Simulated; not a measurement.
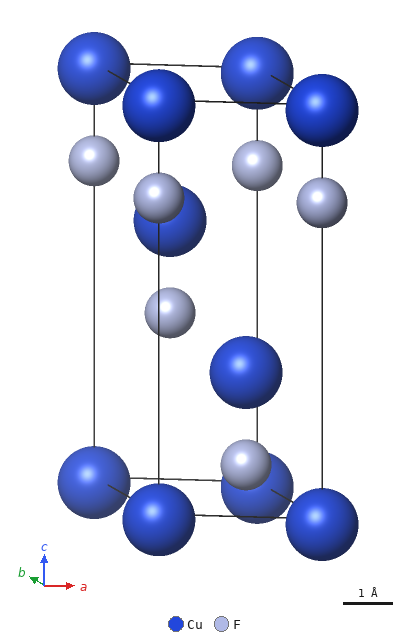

Structure drawing (spheres-only), viewed slightly off an axis. The conventional unit cell is outlined; an atom on or near a face, edge or corner is repeated at each equivalent position.

CuF, space group R3m (No. 160), a = 3.363 Å, b = 3.363 Å, c = 8.745 Å, α = 90.00°, β = 90.00°, γ = 120.00°. The structure was taken from a structure type filled with these elements by a generator (whether the compound takes this form wasn't checked). The cell was then strained or its atoms displaced on purpose. It went into a calculation with the program.

This one geometry was computed with an electronic-structure code (DFT, plane waves, PAW) at three levels of theory: PBE, HSE06 and r2SCAN. It was relaxed with r2SCAN and then strained.

> Which level gives the highest pressure at this volume, and what does that say about its equilibrium volume?

Highest: PBE (0.9 GPa) and HSE06 (0.5 GPa), which points to the largest equilibrium volume. Lowest, with the smallest volume: r2SCAN (-3.2 GPa). Levels within 0.5 GPa of each other can't be told apart.

> How does the band gap change with the level of theory?

PBE: a gap of 0.22 eV, indirect; r2SCAN: a gap of 0.28 eV, indirect; HSE06: a gap of 1.06 eV, indirect.

> Collect the results in a table.

| level | cutoff (eV) | k-mesh of the run's cell | gap (eV) | pressure (GPa) |
| --- | --- | --- | --- | --- |
| PBE | 420 | 10×10×10 | 0.22 | 0.9 |
| HSE06 | 420 | 6×6×6 | 1.06 | 0.5 |
| r2SCAN | 500 | 10×10×10 | 0.28 | -3.2 |

Gaps are taken on the k-mesh or band path of each run.

Wall time of the runs with 2 atoms in the input: PBE single point, 7.9 s; r2SCAN single point, 17 s; HSE06 single point, 2.9 min. They ran on 2 threads (processor not recorded). Launch command: `dft run input.yaml --threads 2 --pin off --max-ram 2211MiB --backend cpu --events-out ev --progress --plain --runs-dir out`. Each time covers all that its run computed. The program was a development build.
